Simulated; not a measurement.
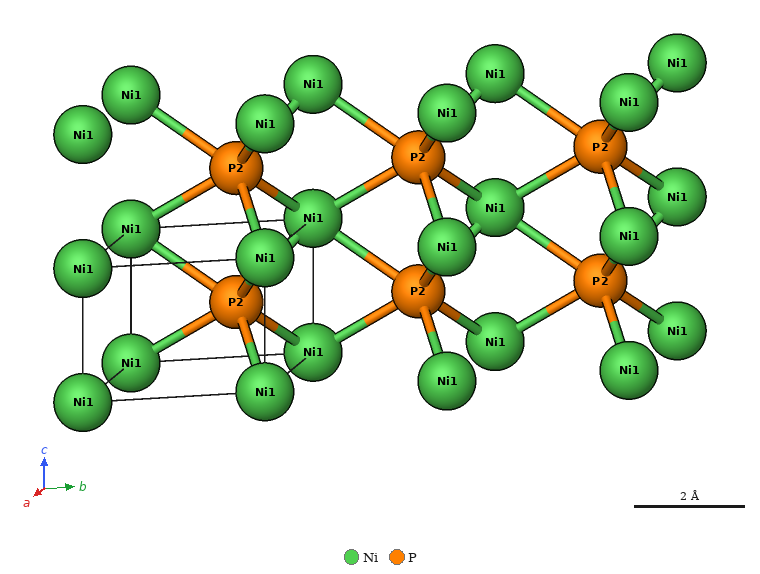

Figure 1. The structure as given in the input (ball-and-stick view of the cell of the calculation, repeated 1 × 3 × 2, seen slightly off an axis; atoms are numbered from 1 in the order of the input).

## Mending a geometry relaxation on NiP

System: NiP (2 atoms in the cell).
Method of run 1: DFT, PBE, plane waves, PAW.

The structure was made by a generator, so it may or may not be a known phase. Text and figures count atoms from 1; the logs count them from 0 in places.

### Input, run 1
```yaml
crystal:
  lattice:
    - [3.4566194745, 0.0, 0.0]
    - [-1.7283097372, 2.9935202761, 0.0]
    - [0.0, 0.0, 2.5142485664]
  atoms:
    - { symbol: Ni, position: [0.0, 0.0, 0.0] }
    - { symbol: P, position: [0.3333333333, 0.6666666667, 0.5] }
basis:
  ecutwfc: 420
kpoints:
  mp_grid: { grid: [18, 18, 22] }
hamiltonian:
  xc: pbe
scf:
  max_iter: 50
output:
  forces: true
  eigenvalues: true
  stress: true
relax:
  adjacent_minimum: "off"
  f_tol: 0.01
  max_steps: 80
  cell: { stress_tol: 0.05 }
```

Command:
```bash
dft run input.yaml --threads 1 --pin off --max-ram 2560MiB --backend cpu --events-out ev --progress --plain --runs-dir out
```

Hardware: 1 thread of Arm Neoverse V1, 24 GiB of memory available, shared host.

### Output (run 1)
```
Error: YAML parse error: `scf.occupations.method` is required: fixed only where the cell keeps a band gap throughout the run, explicit beside scf.occupations.values (under evaluate: without them), else a smearing such as fermi_dirac (scf.occupations.width is optional; its entry in the input reference gives the default)
```

Q: What should be changed in this input?

A: The input was spoiled on purpose: no occupation method (`scf.occupations`). The program refused the input: “YAML parse error: `scf.occupations.method` is required: fixed only where the cell keeps a band gap throughout the run, explicit beside scf.occupations.values (under evaluate: without them), else a smearing such as fermi_dirac (scf.occupations.width is optional; its entry in the input reference gives the default)”

A run of the same system that converges differs from this input as follows (lines with − go, lines with + come):
```diff
-  max_iter: 50
+  occupations: { method: gaussian, width: 0.1 }
```

### Output, shortened to warnings, some set-up lines, iterations and results (run 2)
```
Basis set: ecut = 420 eV, 507 PW (Γ), exchange–correlation on 48×48×36 points (8 copies of the dense FFT grid, shifted against one another)
Symmetry: 12 space group operations
k-points: 444 of 7128 (time reversal used)
Initial density: superposition of atomic densities (neutral atoms: chi_scale 0, normalization atom), corrected by the library's trained network
[...]
SCF iter   1: F=—  HF=-6595.902229 eV  |F-HF|=—  |Δ(HF+E_count)|=         —  Δρ=9.37e-3  dr2=1.39e-2  ethr=1.77e-3  ⟨swp⟩=5.7  Hψ=37940  notcnv=0
SCF iter   2: F=—  HF=-6595.901455 eV  |F-HF|=—  |Δ(HF+E_count)|=   7.74e-4  Δρ=3.60e-3  dr2=2.31e-3  ethr=6.05e-5  ⟨swp⟩=1.1  Hψ=10823  notcnv=0
SCF iter   3: F=—  HF=-6595.901354 eV  |F-HF|=—  |Δ(HF+E_count)|=   1.00e-4  Δρ=1.09e-3  dr2=2.04e-4  ethr=1.01e-5  ⟨swp⟩=1.0  Hψ=7037  notcnv=0
SCF iter   4: F=—  HF=-6595.901341 eV  |F-HF|=—  |Δ(HF+E_count)|=   1.35e-5  Δρ=1.14e-4  dr2=2.22e-6  ethr=8.89e-7  ⟨swp⟩=1.9  Hψ=9622  notcnv=0
SCF iter   5: F=—  HF=-6595.901349 eV  |F-HF|=—  |Δ(HF+E_count)|=   8.21e-6  Δρ=2.51e-5  dr2=6.11e-8  ethr=9.64e-9  ⟨swp⟩=2.1  Hψ=10925  notcnv=0
[... 24 lines ...]
SCF iter   6: F=-6595.901820 eV  HF=-6595.901820 eV  |F-HF|=1.82e-12  |Δ(HF+E_count)|=    0.00e0  Δρ=1.14e-8  dr2=1.50e-14  ethr=1.00e-12  ⟨swp⟩=1.0  Hψ=7104  notcnv=0
SCF iter   7: F=-6595.901820 eV  HF=-6595.901820 eV  |F-HF|=1.82e-12  |Δ(HF+E_count)|=  9.09e-13  Δρ=2.61e-9  dr2=7.20e-16  ethr=1.00e-12  ⟨swp⟩=1.0  Hψ=7104  notcnv=0
SCF iter   8: F=-6595.901820 eV  HF=-6595.901820 eV  |F-HF|=9.09e-13  |Δ(HF+E_count)|=    0.00e0  Δρ=4.22e-10  dr2=1.82e-17  ethr=1.00e-12  ⟨swp⟩=2.5  Hψ=23449  notcnv=0
SCF 4 converged in 8 iterations: F = -6595.901820 eV  dr2 = 1.82e-17
relax step   4: F+E_penalty+E_count = -6595.90181953 eV  Δ(F+E_penalty+E_count) = -8.249e-6 eV  max|allowed force component| = 1.388e-17 eV/Å  Δτ_max = 0.0000 Å  P = +0.022 …
basis re-selected at this cell: Δ(F+E_penalty+E_count) = -8.249e-6 eV, ΔP = +0.000 GPa vs the last step (what re-selecting the basis moved, of the pressure what is left beyond the Pulay correction that the steps carried, after the strain that the cell walked since its last selection, with what the …
SCF converged after 8 iterations
Free energy (F): -6595.901820 eV
Harris-Foulkes:  -6595.901820 eV  (|F-HF|=9.09e-13)
Internal energy: -6595.894481 eV  (E = F + TS)
E sigma→0 (E₀):  -6595.898150 eV
Entropy (-TS):   -0.007339 eV (-3.669 meV/atom)
Fermi energy:    13.795801 eV
--- Per-component energies (eV) ---
  E_band       = -337.130764
  E_kinetic    = 355.858577
  E_local      = -4531.848721  (includes V_loc(G=0)·N_el)
  E_nonlocal   = 671.443496
  E_hartree    = 1938.181129
  E_xc         = -147.281900
  E_vxc        = -171.547744  (∫ρ·V_xc dr)
  E_paw        = -2201.504236  (= ΣΔE_a)
  E_vpaw       = -537.399142  (= ΣTr[D̂ρ^β])
  E_aug_tail   = 0.000513  (compensation charges beyond the density's cutoff)
  E_ewald      = -2680.743338
  E_smearing   = -0.007339  (= −TS)
  E_closure    = 0.000000  (closes the sum)
  Σ components = -6595.901820   (vs F -6595.901820, Δ=0.00e0)
--- Forces (eV/Å), atoms counted from 1 ---
  atom   1  Ni     0.00000000     0.00000000     0.00000000
  atom   2  P      0.00000000     0.00000000     0.00000000
  max |Σ_I F_I| component: 2.78e-17 eV/Å
--- Stress (GPa, compression-positive) ---
        0.017080       0.000000       0.000000
        0.000000       0.017080       0.000000
        0.000000       0.000000       0.031593
  P = ⅓ Tr σ = 0.0219 GPa (0.219 kbar)
--- Relaxed structure (3 steps of the walk, 3 accepted, 1 SCFs on fresh bases) ---
  F+E_penalty+E_count = -6595.90181953 eV   max|allowed force component| = 1.388e-17 eV/Å   (the final SCF, on the basis selected at the relaxed cell)
  cell:  # Å, volume = 26.0513 Å³
    - [3.4668423023553836, -2.895298041911692e-11, 0.0]
    - [-1.7334211511526179, 3.00237350476877, 0.0]
    - [0.0, 0.0, 2.5028222191049965]
  atoms:
    - { symbol: Ni, position: [3.0814879110195774e-33, -3.700743415524894e-17, 0.0] }
    - { symbol: P, position: [0.33333333333333337, 0.6666666666666667, 0.49999999999999994] }
```

### The two runs side by side

```csv
quantity,run 1,run 2
outcome,refused,converged
free energy per atom (eV),–,−3297.9509
gap on the mesh (eV),–,0.00
pressure (GPa),–,0.02
volume per atom (Å³),–,13.03
largest force (eV/Å),–,0.000
SCF iterations,–,26
irreducible k-points,–,444
```

Notes on run 2: The run has no spin polarisation, so a magnetic state may lie lower.
